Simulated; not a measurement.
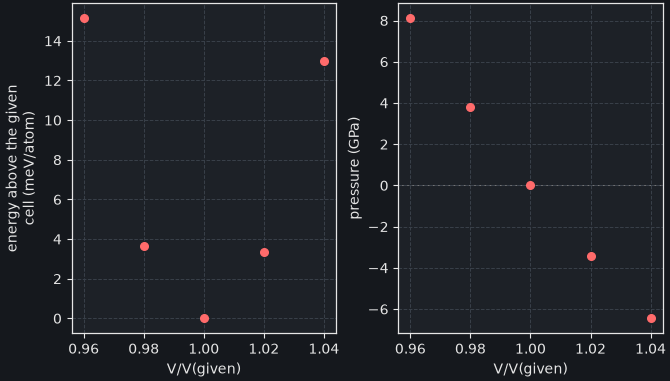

The figure shows the energy above the given cell and pressure against V/V(given) for LuSi₂Ru₂, space group I4/mmm (No. 139) (cell built by us, not taken from a database).

Cell as given: a = 5.479 Å, b = 5.479 Å, c = 5.479 Å, α = 136.22°, β = 136.22°, γ = 63.64°; 5 atoms.

Computed with an electronic-structure code: plane-wave density functional theory, PAW datasets, Gaussian smearing 0.05 eV: equation of state, the given zero-pressure cell scaled in volume with shape and atoms relaxed (as far as symmetry leaves them free). Level: LDA, no spin polarisation. The state reached is without moments.

- exact exchange fraction: 0
- fraction rule: fixed
- exchange screening: 0 1/Å
- wave cutoff: 420 eV
- k mesh: 8×8×8

V(given) is 15.54 Å³/atom.

Where does the curve of the energy above the given cell have its lowest point?

Answer. The lowest computed point is at V/V(given) 1.00 (0.00 meV/atom).

How does the pressure vary with V/V(given)?

Answer. It falls from 8.11 GPa at V/V(given) 0.96 to −6.45 GPa at 1.04, and changes sign near 1.00.

Keep in mind: no spin-orbit coupling, which matters for these elements.

Cost: 5 of the runs behind this (LDA fixed-volume relaxation; inputs of 5 atoms) took 6.8 to 7.7 s of wall time each (median 7.1 s), on 8 threads of Arm Neoverse V2. Launch command: `dft run input.yaml --threads 8 --pin off --max-ram 12288MiB --backend cpu --events-out ev --progress --plain --runs-dir out`. The hosts were shared, so the times are rough. The program was a development build.
